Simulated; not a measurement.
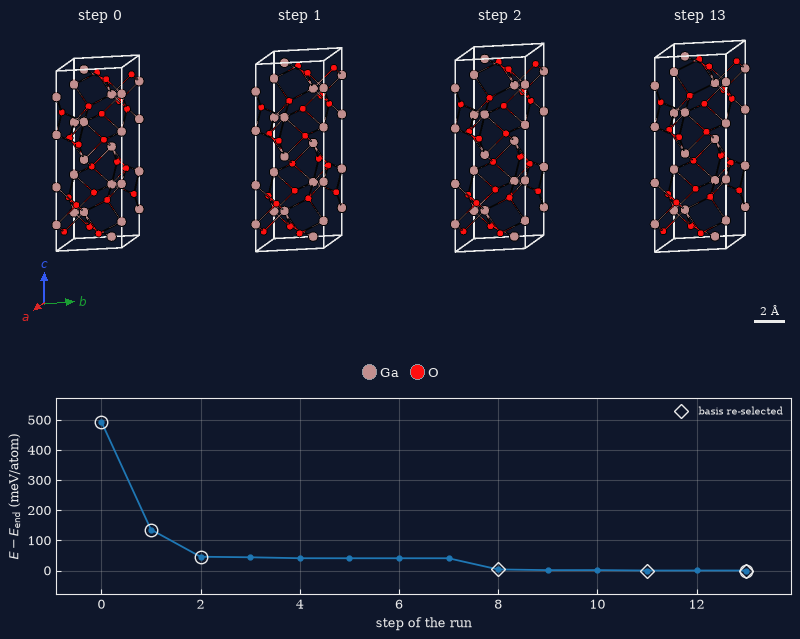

Frames of a relaxation of a crystal of Ga$_{2}$O$_{3}$ (built on the corundum type), marked on the history of the run. A ball-and-stick model of the conventional cell (3 times the calculation's cell), seen slightly off an axis. Lengths and directions refer to the drawn axes.

The calculation used an electronic-structure code, DFT, PBE, plane waves, PAW. (plane-wave cutoff 420 eV; k-point mesh 6 × 6 × 6; occupations fermi dirac; smearing width 0.02 eV; no spin polarisation; cell and atoms relaxed; force threshold 0.005 eV/Å)

**What happens along the run?**

The largest moves relative to the cell, 0.011 Å, are those of Ga atoms. Largest moves by element: Ga 0.011 Å, O 0.009 Å. Cell: a = b 4.637 → 5.058 Å (+9.1 %), c 12.611 → 13.623 Å (+8.0 %). Volume +28.5 %. Near-neighbour distances that change, for instance: Ga–O 1.937 → 2.105 Å, Ga–O 1.793 → 1.952 Å. The space group stays R-3c (No. 167). The energy falls by 494 meV per atom in 10 accepted moves (13 points after the start). Largest force component: 0.17 eV/Å at the start, 0.00036 eV/Å at the end. Pressure: 88.67 GPa at the start and 0.00 GPa at the end. At 3 points the geometry stayed and the basis and grid were re-selected for the new cell (energy shift of 37.1 meV per atom at most each time). The run took 36 s on 2 threads of AMD EPYC 7R13 Processor (Zen 3) (shared host), peak memory 0.7 GiB. Energy changes below include the shifts from bases selected anew. From step 0 to 1: volume +12.7 %, energy −358 meV per atom. From step 1 to 2: volume +8.5 %, energy −90.4 meV per atom. From step 2 to 13: volume +5.2 %, energy −45.7 meV per atom.

```json
{"step": "0", "E − E(0), meV/atom": "0.00", "largest force component, eV/Å": "0.1746", "pressure, GPa": "88.67", "volume, Å³/atom": "7.827", "note": ""}
{"step": "1", "E − E(0), meV/atom": "-358.36", "largest force component, eV/Å": "0.1735", "pressure, GPa": "34.01", "volume, Å³/atom": "8.817", "note": ""}
{"step": "2", "E − E(0), meV/atom": "-448.73", "largest force component, eV/Å": "0.0959", "pressure, GPa": "7.42", "volume, Å³/atom": "9.563", "note": ""}
{"step": "3", "E − E(0), meV/atom": "-450.51", "largest force component, eV/Å": "0.3780", "pressure, GPa": "-0.20", "volume, Å³/atom": "9.832", "note": ""}
{"step": "4", "E − E(0), meV/atom": "-453.65", "largest force component, eV/Å": "0.0148", "pressure, GPa": "-0.35", "volume, Å³/atom": "9.837", "note": ""}
{"step": "5", "E − E(0), meV/atom": "-453.73", "largest force component, eV/Å": "0.0303", "pressure, GPa": "0.03", "volume, Å³/atom": "9.823", "note": ""}
{"step": "6", "E − E(0), meV/atom": "-453.72", "largest force component, eV/Å": "0.0030", "pressure, GPa": "-0.06", "volume, Å³/atom": "9.827", "note": ""}
{"step": "7", "E − E(0), meV/atom": "-453.74", "largest force component, eV/Å": "0.0002", "pressure, GPa": "0.00", "volume, Å³/atom": "9.824", "note": ""}
{"step": "8", "E − E(0), meV/atom": "-490.83", "largest force component, eV/Å": "0.0090", "pressure, GPa": "4.99", "volume, Å³/atom": "9.824", "note": "same geometry, new basis"}
{"step": "9", "E − E(0), meV/atom": "-493.18", "largest force component, eV/Å": "0.0016", "pressure, GPa": "0.82", "volume, Å³/atom": "10.018", "note": ""}
{"step": "10", "E − E(0), meV/atom": "-493.04", "largest force component, eV/Å": "0.0021", "pressure, GPa": "0.01", "volume, Å³/atom": "10.057", "note": ""}
{"step": "11", "E − E(0), meV/atom": "-494.40", "largest force component, eV/Å": "0.0008", "pressure, GPa": "0.05", "volume, Å³/atom": "10.057", "note": "same geometry, new basis"}
{"step": "12", "E − E(0), meV/atom": "-494.39", "largest force component, eV/Å": "0.0004", "pressure, GPa": "0.00", "volume, Å³/atom": "10.060", "note": ""}
{"step": "13", "E − E(0), meV/atom": "-494.40", "largest force component, eV/Å": "0.0004", "pressure, GPa": "0.00", "volume, Å³/atom": "10.060", "note": "same geometry, new basis"}
```
